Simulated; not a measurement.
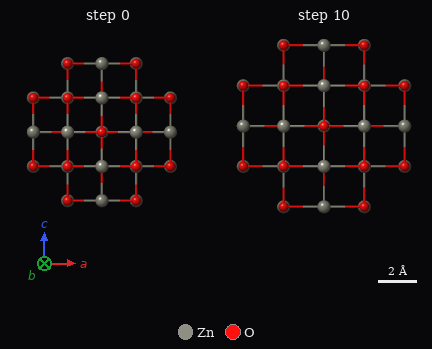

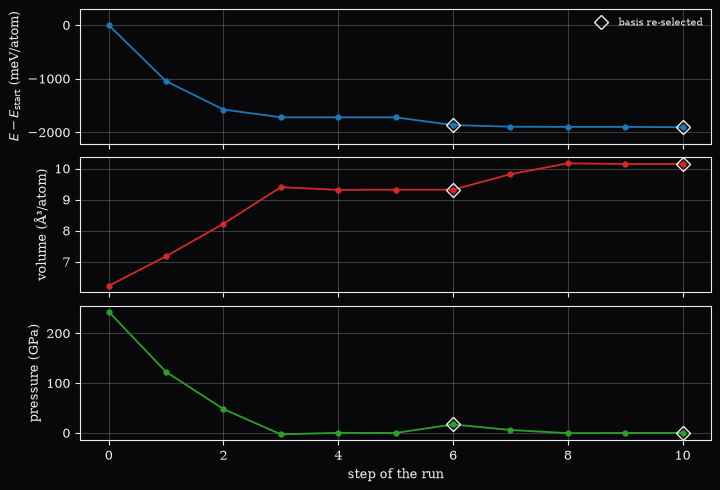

First and last geometry of a relaxation of solid ZnO (built on the rocksalt type), with the history of the run. A ball-and-stick model of the conventional cell (4 times the calculation's cell), seen along the b axis. Lengths and directions refer to the drawn axes.

All numbers below come from DFT, PBE, plane waves, PAW.

The input:
```yaml
crystal:
  lattice:
    - [0.0, 1.839223, 1.839223]
    - [1.839223, 0.0, 1.839223]
    - [1.839223, 1.839223, 0.0]
  atoms:
    - { symbol: Zn, position: [0.0, 0.0, 0.0] }
    - { symbol: O, position: [0.5, 0.5, 0.5] }
kpoints:
  mp_grid: { grid: [10, 10, 10] }
hamiltonian:
  xc: pbe
scf:
  occupations: { method: fermi_dirac, width: 0.02 }
relax:
  f_tol: 0.005
  cell: {}
```

Run as
```bash
dft run input.yaml --threads 2 --pin off --max-ram 2211MiB --backend cpu --events-out ev --progress --plain --runs-dir out
```

> What do the curves and the structures tell?

It converged. The energy falls by 1905 meV per atom in 8 accepted moves (10 points after the start). All forces vanish by symmetry, so only the cell relaxes. Pressure: 243.28 GPa at the start and −0.02 GPa at the end. At 2 points the geometry stayed and the basis and grid were re-selected for the new cell (energy shift of 143 meV per atom at most each time). No atom moves by more than 0.005 Å relative to the cell. The volume changes by +63.1 %, with a = b = c 3.678 → 4.330 Å (+17.7 %). Some distances before and after: Zn1–O2 1.839 → 2.165 Å. The space group stays Fm-3m (No. 225). The run took about 11 core-seconds on a shared host.

| step | E − E(0), meV/atom | pressure, GPa | volume, Å³/atom | note |
| --- | --- | --- | --- | --- |
| 0 | 0.00 | 243.28 | 6.222 |  |
| 1 | -1046.88 | 122.46 | 7.177 |  |
| 2 | -1574.83 | 47.88 | 8.225 |  |
| 3 | -1719.78 | -2.83 | 9.401 |  |
| 4 | -1720.94 | 0.21 | 9.315 |  |
| 5 | -1720.91 | 0.00 | 9.321 |  |
| 6 | -1864.35 | 17.04 | 9.321 | same geometry, new basis |
| 7 | -1895.56 | 5.88 | 9.818 |  |
| 8 | -1898.09 | -0.36 | 10.169 |  |
| 9 | -1898.33 | -0.02 | 10.149 |  |
| 10 | -1905.05 | -0.02 | 10.149 | same geometry, new basis |
